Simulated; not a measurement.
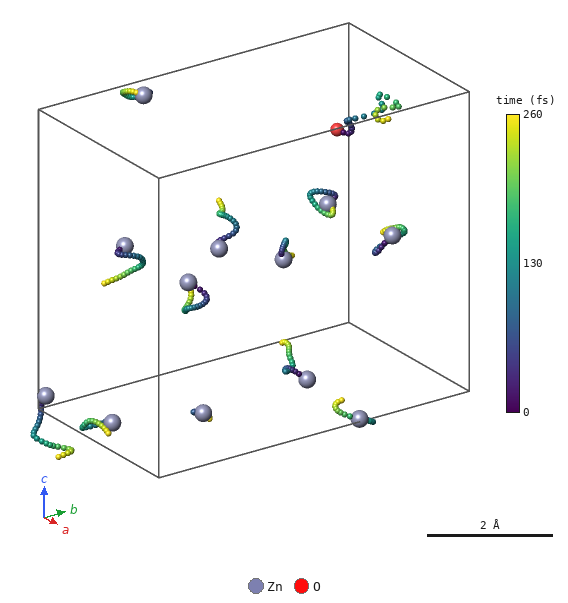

Molecular dynamics of Zn with an interstitial O (13 atoms in the cell), 260 fs long. Dots mark each atom's position at evenly spaced times, coloured by time; spheres stand at the starting positions. Seen slightly off an axis in the simulation cell.

Level of theory: DFT PBE, scalar-relativistic, plane waves, PAW. Settings: plane-wave cutoff 420 eV; k-point mesh 2 × 2 × 2; Fermi-Dirac smearing 0.15 eV; low-accuracy preset; constant energy (NVE); velocities drawn for 1800 K; time step 1 fs.

The input:
```yaml
accuracy: low
crystal:
  lattice:
    - [5.32, 0.0, 0.0]
    - [-3.99, 6.910883, 0.0]
    - [0.0, 0.0, 4.93696]
  atoms:
    - { symbol: Zn, position: [0.01247179, 0.01837777, 0.04133354] }
    - { symbol: Zn, position: [0.16679225, 0.21361353, 0.52072119] }
    - { symbol: Zn, position: [0.00368872, 0.33716118, -0.04943997] }
    - { symbol: Zn, position: [0.14633386, 0.52504235, 0.41711603] }
    - { symbol: Zn, position: [-0.01951247, 0.65389603, 0.00320028] }
    - { symbol: Zn, position: [0.14752082, 0.87490812, 0.46449769] }
    - { symbol: Zn, position: [0.52981627, 0.0323592, 0.06642317] }
    - { symbol: Zn, position: [0.66926657, 0.22325614, 0.51192898] }
    - { symbol: Zn, position: [0.49915793, 0.33707219, 0.00341054] }
    - { symbol: Zn, position: [0.65213827, 0.53641574, 0.49432668] }
    - { symbol: Zn, position: [0.51497552, 0.66576181, 0.02433155] }
    - { symbol: Zn, position: [0.67203284, 0.87995317, 0.47950582] }
    - { symbol: O, position: [0.35802893, 0.82313146, 0.77731289] }
basis:
  ecutwfc: 420.0
kpoints:
  mp_grid: { grid: [2, 2, 2] }
hamiltonian:
  xc: pbe
scf:
  occupations: { method: fermi_dirac, width: 0.15 }
  lower_state_search: "off"
md:
  timestep: 1
  n_steps: 260
  ensemble: nve
  temperature: 1800.0
  initial_velocities: maxwell_boltzmann
  seed: 531605
```

Command:
```bash
dft run input.yaml --threads 1 --pin off --max-ram 3072MiB --backend cpu --events-out ev --progress --plain --runs-dir out
```

How do the atoms move?

Answer. In the second half of the run the atoms are, in the root-mean-square, this far from where they began (common drift taken out): O 1.44 Å, Zn 0.47 Å. Against the typical shortest distance between atoms in the first frame, about 2.5 Å these are large excursions, but over 260 fs one can't yet tell strong vibration from the start of diffusion. Over the second half the temperature averages 1033 K (spread ±156 K). The first frame carries almost no forces, so kinetic energy first flows into potential energy: the temperature drops from 1800 to 600 K within 44 fs, and without a thermostat its mean stays below the start. The potential energy in the second half lies on average 91.5 meV per atom above the first frame.

Limits of the set-up: the k-point mesh may be coarse for a cell with partly filled bands; the program's low-accuracy preset was used; the periodic images lie only 4.9 Å apart, so the values are limited by the cell's size.

Timing: the PBE dynamics run behind this (13 atoms in its input) took 10 min of wall time on one thread of Intel Xeon Platinum 8488C (Sapphire Rapids), with a peak memory of 0.61 GiB. The host was shared, and the program was a development build.
